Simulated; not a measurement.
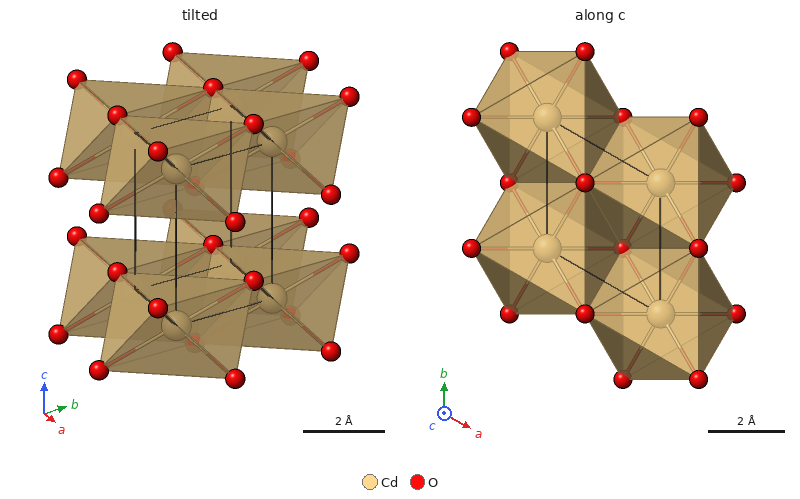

Drawn in the polyhedral manner and seen slightly off an axis and along the c axis. The outline marks the conventional unit cell. Some atoms of the next cells are drawn as well. Cell: a = 3.47 Å, b = 3.47 Å, c = 4.04 Å, α = 90.00°, β = 90.00°, γ = 120.00°.

The cell started as a random cell made by a generator, so it need not be a real form of the compound. Earlier steps of the study may have refined or changed the cell and positions. The program was used for an electronic-structure calculation on it.

**Give a description of the structure.**

The stoichiometry is CdO2. Symmetry: P-3m1 (No. 164), primitive hexagonal lattice. In terms of structure types, this is cadmium iodide (CdI₂, 1T) type. The cell has 3 atoms, namely 1 Cd, 2 O. The polyhedra are CdO6 octahedra; they share edges. The neighbours of Cd are six O in a distorted octahedral arrangement at about 2.2 Å. O is linked to three Cd in a trigonal pyramidal arrangement at about 2.2 Å.

Theory: DFT PBE, scalar-relativistic, plane waves, PAW. Numerical settings: an energy cutoff of 420 eV, an 18×18×12 k-point grid, Gaussian smearing of 0.1 eV, collinear spins.

**Which atoms carry magnetic moments in this run, and how do they order?**

The state reached is ferromagnetic. Sizes: O 0.9 μB; net moment 2.0 μB in the run's cell of 3 atoms.

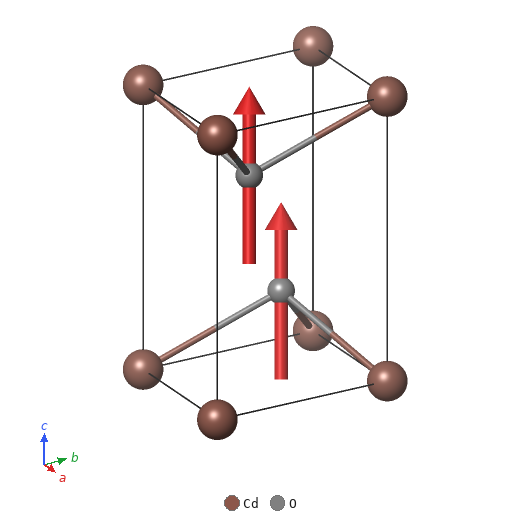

Site moments above 0.25 μB as arrows, small induced ones on non-metal atoms left out (red along the largest or up, blue against, purple across). The run's cell of 3 atoms is drawn.

**Metal or not?**

No gap: in this calculation bands cross the Fermi level.

**What are the atomic charges by Bader's partition?**

Cd +1.35 e; O -0.68 e.

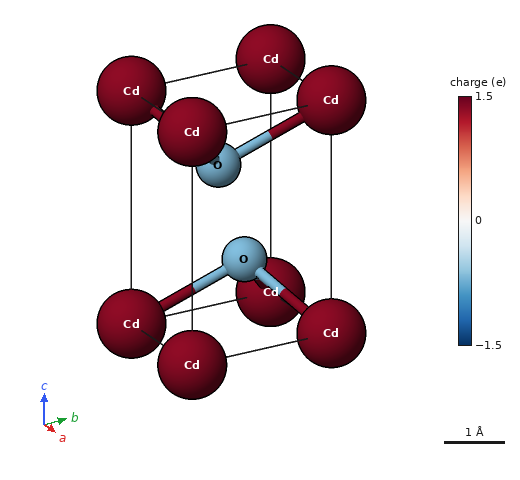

The atoms coloured by those charges. The run's cell of 3 atoms is drawn.

**Does this geometry sit at a stationary point of the energy?**

Yes. All forces vanish to within 0.01 eV/Å. The pressure is 0.0 GPa, close to zero.

Cost: the run behind this (3 atoms in its input, 2 SCF iterations) took 2.1 min on one thread of AMD EPYC (Zen 3), with a peak memory of 0.81 GiB. Launch command: `dft run input.yaml --threads 1 --pin off --max-ram 2560MiB --backend cpu --events-out ev --progress --plain --runs-dir out`. The host was shared, so the time is rough. The program was a development build.
